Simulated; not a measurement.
Consider B4CN4O (slab).

Input file:

```
crystal:
  lattice:
    - [5.016356561, -1.0e-10, 0.0]
    - [-2.5081782804, 4.3442922163, 0.0]
    - [0.0, 0.0, 18.55]
  atoms:
    - { symbol: B, position: [0.1666666667, 0.3333333333, 0.2156334232] }
    - { symbol: B, position: [0.1666666667, 0.8333333333, 0.2156334232] }
    - { symbol: B, position: [0.6666666667, 0.3333333333, 0.2156334232] }
    - { symbol: B, position: [0.6666666667, 0.8333333333, 0.2156334232] }
    - { symbol: "N", position: [0.3333333333, 0.1666666667, 0.2156334232] }
    - { symbol: "N", position: [0.3333333333, 0.6666666667, 0.2156334232] }
    - { symbol: "N", position: [0.8333333333, 0.1666666667, 0.2156334232] }
    - { symbol: "N", position: [0.8333333333, 0.6666666667, 0.2156334232] }
    - { symbol: O, position: [0.5, 0.5, 0.371967655] }
    - { symbol: C, position: [0.5, 0.5, 0.4339622642] }
basis:
  ecutwfc: 420
kpoints:
  mp_grid: { grid: [6, 6, 1] }
hamiltonian:
  xc: pbe
  pseudopotentials: { kind: paw, paw: { folder: soft_1 } }
  dispersion: d3bj
scf:
  occupations: { method: gaussian, width: 0.05 }
output:
  forces: true
  eigenvalues: true
  write_density: true
  write_potential: true
  elf: true
  volumetric_format: npy
efield:
  axis: 3
  dipole_correction: true
  ramp_width: 0.04
```

Run with:

```sh
dft run input.yaml --threads 1 --pin off --max-ram 3072MiB --backend cpu --events-out ev --progress --plain --runs-dir out
```

A point of a scan over the structure, not its minimum; not relaxed (largest force 1.6 eV/Å); PAW files of the earlier set (soft_1).

The calculation used DFT PBE+D3(BJ), scalar-relativistic, plane waves, PAW.

### What will maps of the valence pseudo-density and electron localisation function show?

C–O (1.15 Å): ρ at the midpoint is about 4 e/Å³; the ELF peaks at about 0.85 between the atoms (inside overlapping PAW spheres, so only a guide); a multiple bond.
B–N (1.45 Å): ρ is about 1.8 e/Å³ halfway; the ELF peaks at about 0.95 between the atoms; a shared but strongly polarised pair.

### Metal or insulator at this level of theory?

It is gapped, with a Kohn–Sham gap of 3.3 eV on the k-point mesh, an upper bound to the gap of this method.

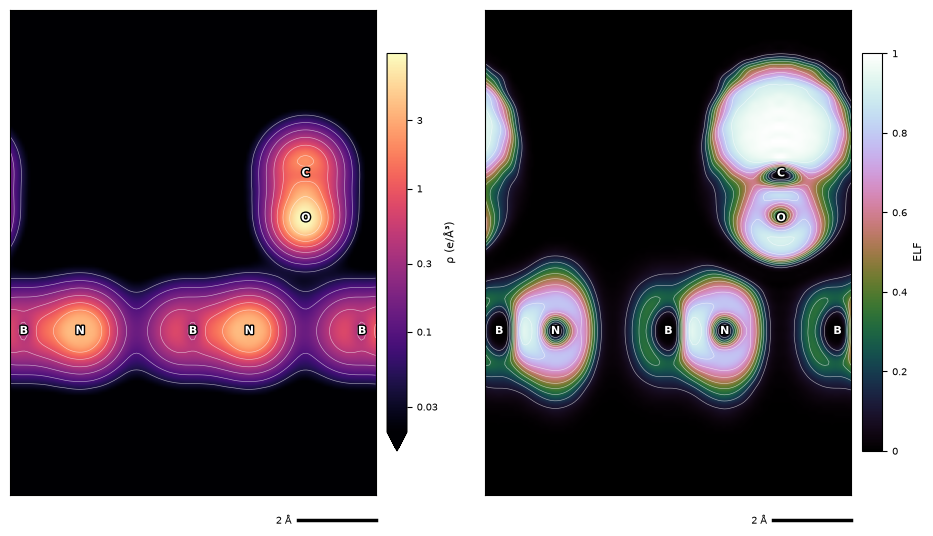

Computed valence pseudo-density and electron localisation function on the (110) plane of the calculation cell, a cut from vacuum to vacuum, in this order. 

Timing: the PBE+D3(BJ) single point behind this (10 atoms in its input) needed 9.6 s (wall time) on one thread of Arm Neoverse V2, with a peak memory of 0.46 GiB. The host was shared, so the time is rough. The program was a development build.
